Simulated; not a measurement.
**Run report: CeRh$_{2}$Si$_{2}$, band-structure calculation (part 1 of 2)**

The run: band-structure calculation of CeRh$_{2}$Si$_{2}$ (I4/mmm, 5 atoms in the cell). Method and program: DFT with r2SCAN, PAW plane waves, no spin polarisation.

The structure is a generated one, with these elements put on the sites of a known structure type; it need not be a known phase. Figures and captions count atoms from 1; the log counts them from 0 in places.

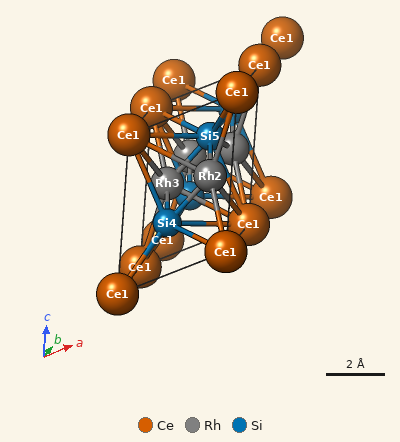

Figure 1. The structure (ball-and-stick view of the cell of the calculation, repeated 1 × 2 × 1, seen slightly off an axis; atoms are numbered from 1 in the order of the input).

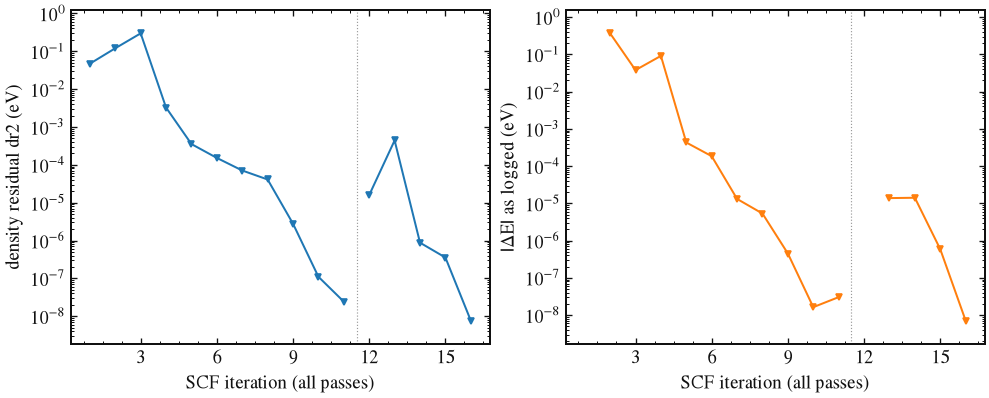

Figure 2. Convergence of the self-consistent field: density residual dr2 and size of the energy change against the SCF iteration. The dotted line parts a first SCF on fewer bands from the closing SCF on all bands, which starts from the first one's density. The passes take 11 and 5 iterations.

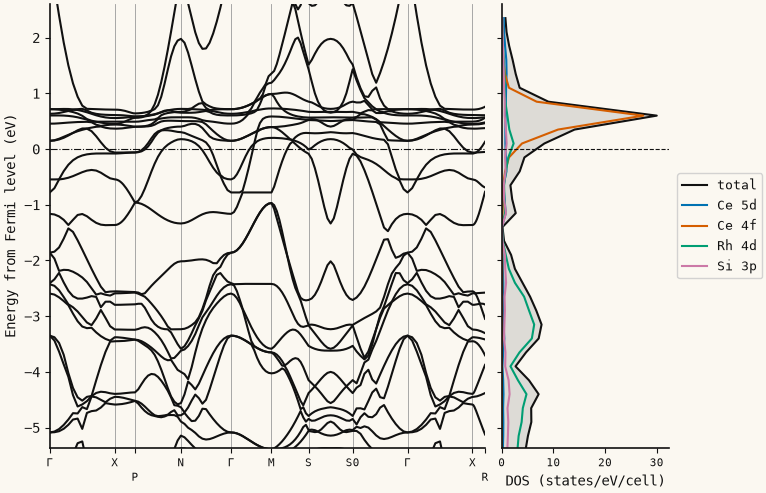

Figure 3. Band structure along Γ–X–P–N–Γ–M–S–S0–Γ–X–R and density of states (projected on Löwdin-orthogonalised atomic shells), with energies from the Fermi level. Bands cross the Fermi level: a metal at this level of theory.

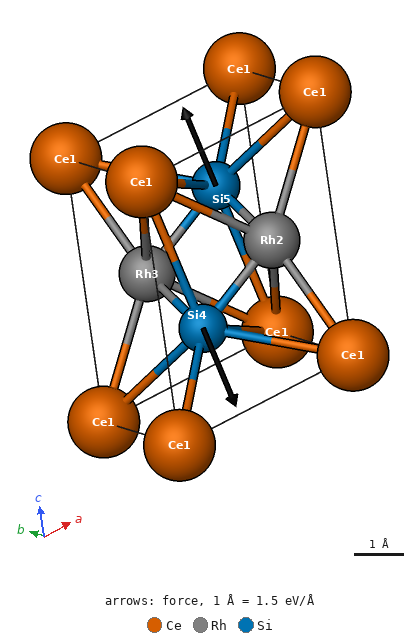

Figure 4. Forces on the atoms as black arrows (ball-and-stick view of the cell of the calculation, seen slightly off an axis; atoms are numbered from 1 in the order of the input). The largest act on Si4, Si5 (2.74 eV/Å). The geometry is not a stationary point of this energy.

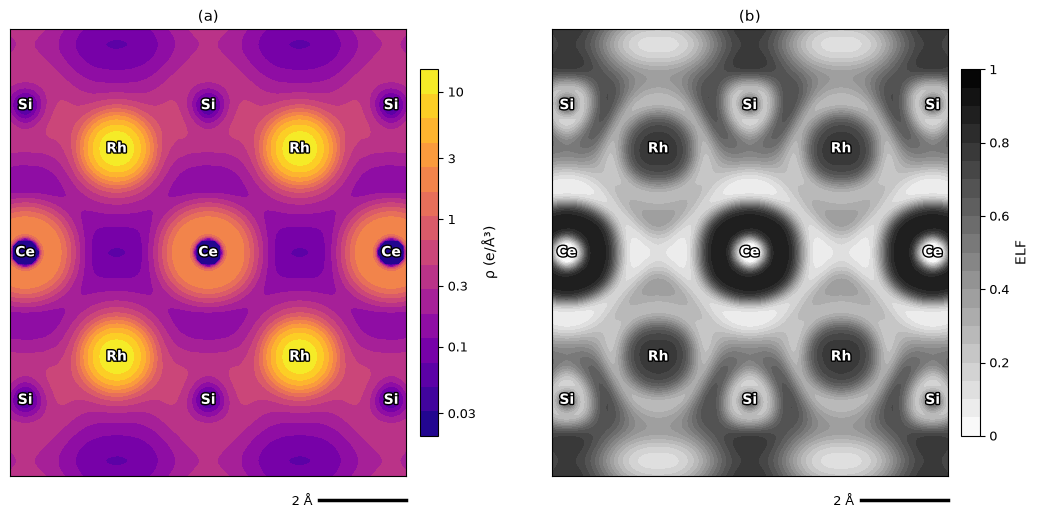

Figure 5. (a) valence electron density; (b) ELF on the (010) plane of the conventional cell. Atoms in the plane: Ce, Rh and Si. Si–Rh (2.32 Å): ρ at the midpoint is about 0.62 e/Å³; the ELF is about 0.40 at the midpoint. Ce–Rh (3.17 Å): ρ is about 0.19 e/Å³ halfway; the ELF is about 0.20 at the midpoint (no localised pair between them). Ce–Si (3.38 Å): ρ is about 0.13 e/Å³ halfway; the ELF peaks at about 0.50 in the valence shell of Si, 1.0 Å from its nucleus, and drops to about 0.05 between the two atoms (a polar contact without a shared pair, in a metal). Away from the nuclei the density in this plane falls to 0.07 e/Å³ at its lowest. The strong features right at Ce and Rh lie inside the PAW spheres (semicore, d or f shells) and say nothing about bonding. The plotted fields are those of the smooth pseudo-waves, so they aren't physical inside the PAW spheres.

These pictures come from the run below.

## Input
```yaml
crystal:
  lattice:
    - [0.0, 4.190274, 0.0]
    - [4.190274, 0.0, 0.0]
    - [2.095137, 2.095137, -4.767438]
  atoms:
    - { symbol: Ce, position: [0.0, 0.0, 0.0] }
    - { symbol: Rh, position: [0.75, 0.25, 0.5] }
    - { symbol: Rh, position: [0.25, 0.75, 0.5] }
    - { symbol: Si, position: [0.354, 0.354, 0.292] }
    - { symbol: Si, position: [0.646, 0.646, 0.708] }
kpoints:
  mp_grid: { grid: [6, 6, 6], shift: [0, 0, 0] }
  band_path:
    path:
      - [0.0, 0.0, 0.0]
      - [0.5, 0.5, 0.5]
      - [0.5, 0.5, 0.25]
      - [0.0, 0.5, 0.0]
      - [0.0, 0.0, 0.0]
      - [0.0, 0.0, -0.5]
      - [0.0, 0.40343389, -0.29828306]
      - [0.0, 0.59656611, 0.29828306]
      - [0.0, 0.0, 0.0]
      - [0.5, 0.5, 0.5]
      - [0.40343389, 0.59656611, 0.5]
    npoints: 14
magnetization:
  spin_polarized: false
scf:
  occupations: { method: fermi_dirac }
  lower_state_search: "off"
  max_iter: 200
hamiltonian:
  pseudopotentials: { kind: paw }
  xc: r2scan
basis:
  ecutwfc: 500
  fft_grid_basis: typed
output:
  forces: true
  stress: true
  eigenvalues: true
  bader: true
  populations: true
  elf: true
  write_potential: true
  volumetric_format: npy
  dos:
    e_range: [-12, 8]
    de: 0.05
    projected: { site_lists: { Ce: [Ce], Rh: [Rh], Si: [Si] } }
  write_density: true
checkpoint:
  read: saved_state
```

Launch command:
```bash
dft run input.yaml --threads 1 --pin off --max-ram 2560MiB --backend cpu --events-out ev --progress --plain --runs-dir out
```

## What the program printed
```
Ce: projections on atomic orbitals take those of the free atom [Kr 4d10] 4f1 5s2 5p6 5d1 6s2, of charge +0.00 (hamiltonian.pseudopotentials.projection_atoms); the dataset's partial waves leave at most 1.4e-5 of an orbital's norm unspanned inside its sphere
band count auto-derived: 37, from the close of a first SCF at 33 (N_el = 54.0; filled up to band 27; 33 by the electrons, moments and atoms)
Engine: dft, aarch64-unknown-linux-gnu
Pseudopotentials: kind: paw
Pseudopotential: Ce, paw, valence charge 12, recommended cutoff 500 eV (meta_gga), Ce.paw
Pseudopotential: Rh, paw, valence charge 17, recommended cutoff 500 eV (meta_gga), Rh.paw
Pseudopotential: Si, paw, valence charge 4, recommended cutoff 500 eV (meta_gga), Si.paw
Functional definition: r2SCAN
  parameter k0 = 0.174
  parameter k1 = 0.065
  parameter a1 = 4.9479
  exchange = r2scan_x(k0 = k0, k1 = k1, a1 = a1)
  correlation = r2scan_c
Crystal: 5 atoms, lattice volume = 83.709 Å³
Basis set: ecut = 500 eV, 2129 PW (Γ), exchange–correlation on 128×128×180 points (64 copies of the dense FFT grid, shifted against one another)
Bands: 33, of which v1, the nominal top of the filled ones, is band 27 counted from 1 (26 counted from 0)
Symmetry: 16 space group operations
Space group: I4/mmm (ITA 139), of the structure as read, at distance tolerance 4.4e-5 Å
k-points: 30 of 216
Non-local potential: Ce, projectors of the file, l = 0: 3, l = 1: 2, l = 2: 2, l = 3: 3
Non-local potential: Rh, projectors of the file, l = 0: 3, l = 1: 2, l = 2: 2, l = 3: 1
Non-local potential: Si, projectors of the file, l = 0: 2, l = 1: 2, l = 2: 2
PAW form: soft (Blöchl's): semilocal exchange-correlation on the pseudo side does not see the compensation charge
PAW frozen core: Ce, regenerated for the run's functional (the file was generated under x = pbe(κ = 0.804, μ = 0.2195149727645171), c = pbe(β = 0.06672455060314922))
PAW frozen core: Rh, regenerated for the run's functional (the file was generated under x = pbe(κ = 0.804, μ = 0.2195149727645171), c = pbe(β = 0.06672455060314922))
PAW frozen core: Si, regenerated for the run's functional (the file was generated under x = pbe(κ = 0.804, μ = 0.2195149727645171), c = pbe(β = 0.06672455060314922))
PAW one-centre angular grid: Ce, 2702 points (default); XC on 160 Gauss nodes
PAW one-centre angular grid: Rh, 590 points (default); XC on 160 Gauss nodes
PAW one-centre angular grid: Si, 302 points (default); XC on 160 Gauss nodes
Initial density: read from a saved state, or passed on in memory by an earlier SCF of this step, an earlier step, the calling program or the single point that the run made first
Initial wavefunctions: pseudopotential atomic-orbital guess
Functional: x = r2scan, c = r2scan; τ floored in thin density (d = 2e-4 eV/Å³)
iter 1 solved again at ethr=9.09e-5 eV; its pass at ethr=3.10e-3 eV (dr2=4.91e-2 eV) is discarded
```

The run behind this (5 atoms in its input) took 90 s (wall time) on one thread of Arm Neoverse V1. The host was shared with other jobs. The program was a development build.
